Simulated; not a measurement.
Here is a crystal structure:

```
CELL_PARAMETERS angstrom
5.62600 0.00000 0.00000
0.00000 5.62600 0.00000
0.00000 0.00000 5.62600
ATOMIC_POSITIONS crystal
Ho 0.50000 0.00000 0.00000
P 0.00000 0.00000 0.00000
Ho 0.50000 0.50000 0.50000
P 0.00000 0.50000 0.50000
Ho 0.00000 0.00000 0.50000
P 0.50000 0.00000 0.50000
Ho 0.00000 0.50000 0.00000
P 0.50000 0.50000 0.00000
```

What does this file describe?

Answer. Its composition is HoP. Its lattice is face-centred cubic, its space group Fm-3m (No. 225). Its structure type: rock salt (NaCl type). With Z = 4, the cell contains 4 Ho, 4 P. The Ho atoms are each bonded to six P in an octahedral arrangement at 2.81 Å. P is coordinated by six Ho in an octahedral arrangement at 2.81 Å. The bonds build a three-dimensional framework.

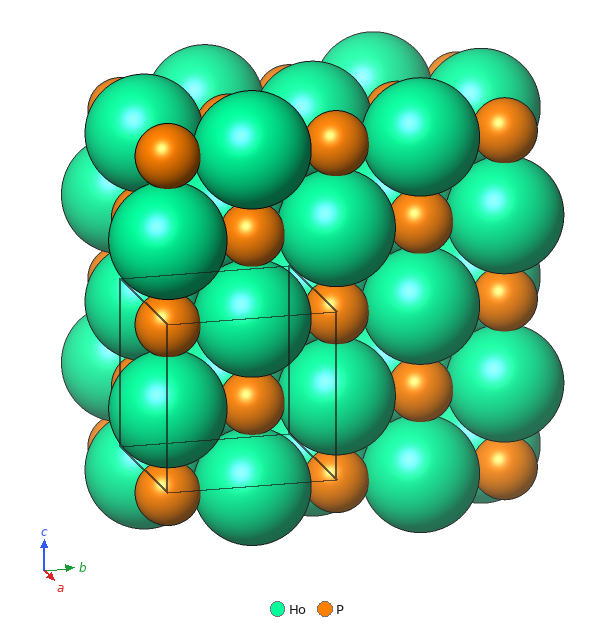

View slightly off an axis, drawn as a space-filling model. The drawing covers 1×2×2 cells, and the solid lines enclose one conventional unit cell. Colours: holmium green, phosphorus orange.

Starting structure: a structure type known for this compound. Earlier steps of the study, as a rule a relaxation of our own, may have changed the cell and positions, so they can lie some per cent off the listed ones. The program was used for an electronic-structure calculation on it.

The PBEsol+U single point with spin-orbit coupling behind this (2 atoms in its input) needed 2.6 min of wall time on 4 threads of Arm Neoverse V1, with a peak memory of 0.99 GiB. The command was `dft run input.yaml --threads 4 --pin off --max-ram 9216MiB --backend cpu --events-out ev --progress --plain --runs-dir out`. The host was shared, and the program was a development build.
